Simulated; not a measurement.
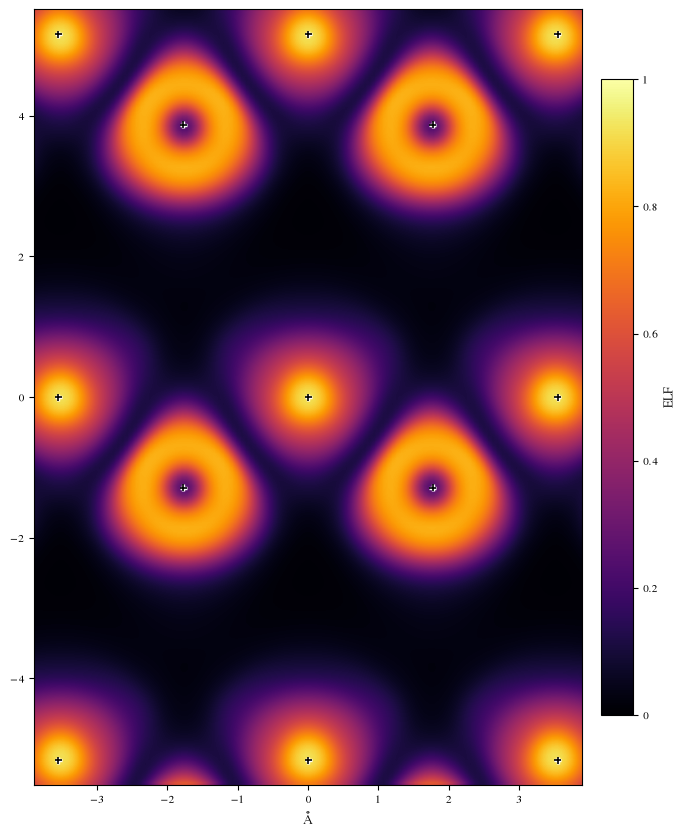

The ELF on a plane through atoms (crosses mark nuclei in the plane).

Level of theory: DFT, PBE, plane waves, PAW.

Candidates:
A. CdO, a = 3.55 Å, b = 3.55 Å, c = 5.16 Å, α = 90.00°, β = 90.00°, γ = 90.00°. Space group I-4m2; started from the zincblende prototype, which need not be the ambient phase; changed on purpose from its base cell (epitaxial xy strain -1.0%); computed pressure about 4 GPa in this cell.
B. CaO, a = 3.88 Å, b = 3.88 Å, c = 4.65 Å, α = 90.00°, β = 90.00°, γ = 120.00°. Space group P6₃/mmc; started from the wurtzite prototype, which need not be the ambient phase; changed on purpose from its base cell (hydrostatic strain -2.5%); computed pressure about 10 GPa in this cell.

Question: Which system is this?

Answer: Candidate A: CdO on the (100) plane of the conventional cell, which holds Cd and O. Cd–O (2.19 Å): the ELF peaks at about 0.85 in the valence shell of O, 0.6 Å from its nucleus, and drops to about 0.10 between the two atoms; no localised pair shows between them.

Of two timed runs behind this (PBE single point; inputs of 2 to 4 atoms), the shorter took 1.1 s of wall time and the longer 1.8 s, on 4 threads of AMD EPYC 7R43 (Zen 3) or Intel Xeon 6975P-C (Granite Rapids). The hosts were shared with other jobs. The program was a development build.
